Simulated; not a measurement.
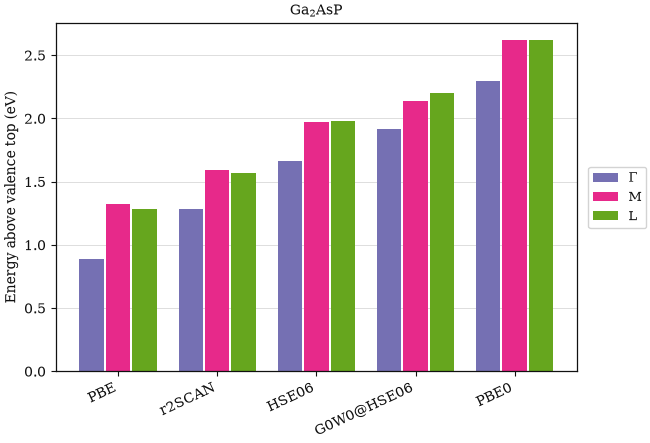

Lowest conduction level at each named k point, counted from the valence-band top at Γ, by several methods on one cell of Ga₂AsP (ordered alloy on wurtzite lattice), space group P3m1 (No. 156), 4 atoms in the cell, relaxed with r2SCAN; a = 3.918 Å, c = 6.459 Å (hexagonal axes). All runs are without spin-orbit coupling and carry no moments.

```
    method  program  Γ (eV)  M (eV)  L (eV)
       PBE  unnamed    0.89    1.32    1.28
    r2SCAN  unnamed    1.28    1.59    1.57
     HSE06  unnamed    1.66    1.97    1.98
G0W0@HSE06  unnamed    1.92    2.14    2.20
      PBE0  unnamed    2.30    2.62    2.62
```

> Estimate the G0W0@PBE values. It was run as: PBE, built-in PAW set, 6×6×2 k mesh, 420 eV cutoff, fixed occupations, G0W0 with empty bands 323, screening cutoff 140 eV and frequency treatment contour deformation.

It starts from PBE, whose row gives 0.89 eV at Γ. G0W0@PBE gives 1.57 eV at Γ, 1.83 eV at M and 1.87 eV at L, which is +0.68 eV from PBE at Γ.

> Does G0W0@PBE shift these levels rigidly from PBE?

The shifts are +0.68 eV at Γ, +0.51 eV at M and +0.59 eV at L, and at points that aren't plotted +0.70 eV (A), +0.40 eV (K) and +0.66 eV (H): over the named points that both runs hold, a spread of 0.30 eV on a mean of 0.59 eV, so one shift doesn't describe them.

> How do the methods rank at Γ?

From low to high: PBE 0.89, r2SCAN 1.28, G0W0@PBE 1.57, HSE06 1.66, G0W0@HSE06 1.92, PBE0 2.30 eV. Too close to rank are G0W0@PBE against HSE06 (different meshes).

Settings. PBE: built-in PAW set, 12×12×4 k mesh, 420 eV cutoff, Fermi-Dirac smearing of 0.02 eV. r2SCAN: built-in PAW set, 12×12×4 k mesh, 500 eV cutoff, fixed occupations. HSE06: built-in PAW set, 6×6×4 k mesh, 420 eV cutoff, fixed occupations. G0W0@HSE06: HSE06, built-in PAW set, 6×6×2 k mesh, 420 eV cutoff, fixed occupations, G0W0 with empty bands 323, screening cutoff 140 eV and frequency treatment contour deformation. PBE0: built-in PAW set, 6×6×4 k mesh, 420 eV cutoff, fixed occupations.

These are six of the 7 methods that were run on this cell. Spin-orbit coupling is left out, which matters for As. The cell was built by a generator and needn't be a form met in nature. r2SCAN, HSE06, G0W0@HSE06 and PBE0: the PAW data sets were made with another functional. LDA, GGA and most meta-GGA functionals understate gaps. G0W0@PBE and G0W0@HSE06: the filled d shell of Ga makes GW gaps converge slowly, so they lie under their value at the basis limit. HSE06 and PBE0: the k mesh is thin for exact exchange. G0W0@PBE: the k mesh is coarse, so the values aren't converged. G0W0@PBE: the GW screening of so narrow a gap isn't settled on this k mesh. G0W0@HSE06: the k mesh is coarse, so the values aren't converged, least of all with exact exchange. The GW values are at finite bands, cutoffs and mesh, short of the basis limit.

Time and hardware: 6 timed runs behind this (inputs of 4 atoms) took 27 s to 8.7 min of wall time each (median 5.5 min), on 2 threads of Arm Neoverse N1 or Arm Neoverse V2. Of these: PBE band structure, 27 s; r2SCAN single point, 41 s; HSE06 single point, 5.3 min; PBE0 single point, 5.6 min. Launch command of the longest: `dft run input.yaml --threads 2 --pin off --max-ram 3686MiB --backend cpu --events-out ev --progress --plain --runs-dir out`. This isn't a like-for-like benchmark. The hosts were shared with other jobs. The program was a development build.
